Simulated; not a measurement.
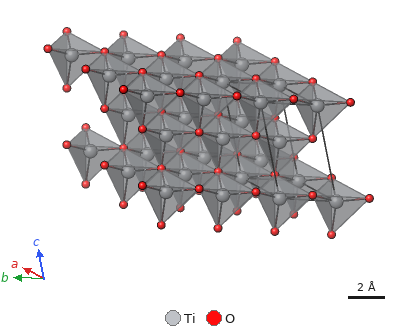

Starting structure of crystalline TiO (built on the zinc blende type). A polyhedral model of the reduced cell, repeated 2 × 3 × 1 with one cell outlined, seen from a free direction. Lengths and directions refer to the drawn axes.

Case: antiferromagnetic, doubled cell, propagation vector (0, 0, 1/2).

Level of theory: DFT r2SCAN+U, scalar-relativistic, plane waves, PAW.

Input file:
```yaml
crystal:
  lattice:
    - [0.0, 2.334231241, 2.334231241]
    - [2.334231241, 0.0, 2.334231241]
    - [4.668462482, 4.668462482, 0.0]
  atoms:
    - { symbol: Ti, position: [0.0, 0.0, 0.0], spin: 1.0 }
    - { symbol: O, position: [0.25, 0.25, 0.125] }
    - { symbol: Ti, position: [0.0, 0.0, 0.5], spin: -1.0 }
    - { symbol: O, position: [0.25, 0.25, 0.625] }
basis:
  ecutwfc: 500
kpoints:
  mp_grid: { grid: [16, 16, 8] }
hamiltonian:
  xc: r2scan
  hubbard: { sites: [{ species: Ti, l: d, u_eff: 4.0 }] }
scf:
  occupations: { method: gaussian, width: 0.1 }
output:
  forces: true
  stress: true
  eigenvalues: true
  populations: true
magnetization:
  spin_polarized: true
relax:
  adjacent_minimum: "off"
  f_tol: 0.01
  max_steps: 60
  cell: { stress_tol: 0.05 }
```

Command:
```bash
dft run input.yaml --threads 1 --pin off --max-ram 2560MiB --backend cpu --events-out ev --progress --plain --runs-dir out
```

Question: Predict the outcome.

Answer: The largest moves relative to the cell, 0.016 Å, are those of Ti1, O2, Ti3 and O4. Ti3 goes along [−1 −1 3]. By element the largest moves are Ti 0.016 Å, O 0.016 Å. The volume changes by +20.0 %, with a = b 3.301 → 3.522 Å (+6.7 %), c 5.718 → 6.037 Å (+5.6 %), α 73.2° → 73.0°, β 73.2° → 73.0°. Some distances before and after: O2–Ti3 2.022 → 2.164 Å, Ti1–O2 2.022 → 2.143 Å. Within 0.06 Å the space group is F-43m at the start and F-43m at the end; at a tighter tolerance it can be lower. After 6 accepted moves (8 points after the start) the energy has fallen by 186 meV per atom. Largest force component: 0.063 eV/Å at the start, 0.00011 eV/Å at the end. The pressure goes from 27.10 to 0.00 GPa. At 2 points the geometry stayed and the basis and grid were re-selected for the new cell (energy shift of 2.0 meV per atom at most each time). The run may lie on a higher electronic state than the lowest, so the end point isn't shown to be the ground-state structure. The run took 5 min on 1 thread of AMD EPYC 9R45 (Zen 5), with other jobs on the host, peak memory 1.2 GiB.

The structure at the end:

```xyz
4
Lattice="0.0000 2.4902 2.4902 2.4902 0.0000 2.4902 4.9422 4.9422 0.0383" Properties=species:S:1:pos:R:3 pbc="T T T"
Ti    2.4996    2.4996    4.9711
O     1.2310    1.2310    1.2593
Ti    4.9707    4.9707    4.9903
O     3.7021    3.7021    1.2784
```

After the run, drawn alike:

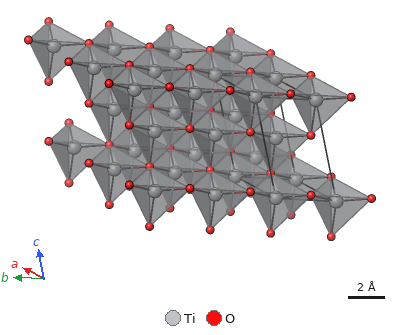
